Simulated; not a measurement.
System: WSe₂.

Input

```
crystal:
  lattice:
    - [3.289, 0.0, 0.0]
    - [-1.6445, 2.848357553, 0.0]
    - [0.0, 0.0, 20.0]
  atoms:
    - { symbol: W, position: [0.3333333333, 0.6666666667, 0.5] }
    - { symbol: Se, position: [0.6666666667, 0.3333333333, 0.584] }
    - { symbol: Se, position: [0.6666666667, 0.3333333333, 0.416] }
scf:
  occupations: { method: fixed }
output:
  forces: true
  stress: true
  eigenvalues: true
  write_density: true
  write_potential: true
  elf: true
  volumetric_format: npy
hamiltonian:
  xc: pbesol
basis:
  ecutwfc: 440
kpoints:
  mp_grid: { grid: [12, 12, 1] }
relax:
  f_tol: 0.001
  max_steps: 40
```

Run with:

```sh
dft run input.yaml --threads 8 --pin off --max-ram 24576MiB --backend cpu --events-out ev --progress --plain --runs-dir out
```

Below, planes, directions and counts refer to the conventional cell (a = 3.29 Å, b = 3.29 Å, c = 20.00 Å, α = 90.00°, β = 90.00°, γ = 120.00°).

The fields are those of the relaxed geometry.

Space group P-6m2; a generated structure, not necessarily the stable one.

The calculation used DFT PBEsol, scalar-relativistic, plane waves, PAW.

**What will maps of the valence pseudo-density and electron localisation function show?**

W–Se (2.53 Å): ρ at the midpoint is about 0.56 e/Å³; the ELF is about 0.55 at the midpoint.

**Does the calculation make it a metal, or give it a gap?**

It is gapped, with a Kohn–Sham gap of 1.6 eV at the computed k-points, an upper bound to the gap of this method.

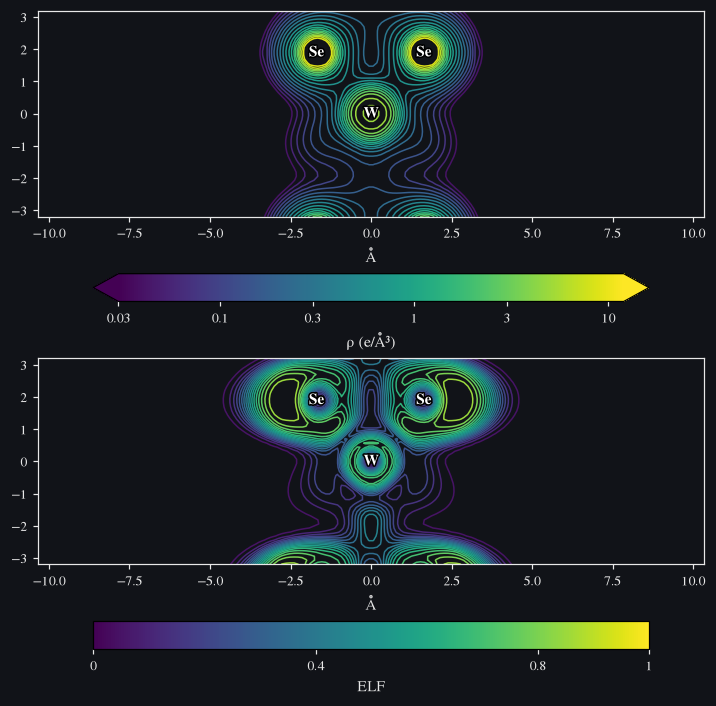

Computed valence pseudo-density and electron localisation function on the (110) plane of the conventional cell, in this order. 

The density is the valence pseudo-density of a PAW calculation; it isn't the true density close to the nuclei.

Cost: the PBEsol relaxation behind this (3 atoms in its input) took 6.5 s of wall time on 8 threads of Arm Neoverse V1, with a peak memory of 0.65 GiB. The host was shared, so the time is rough. The program was a development build.
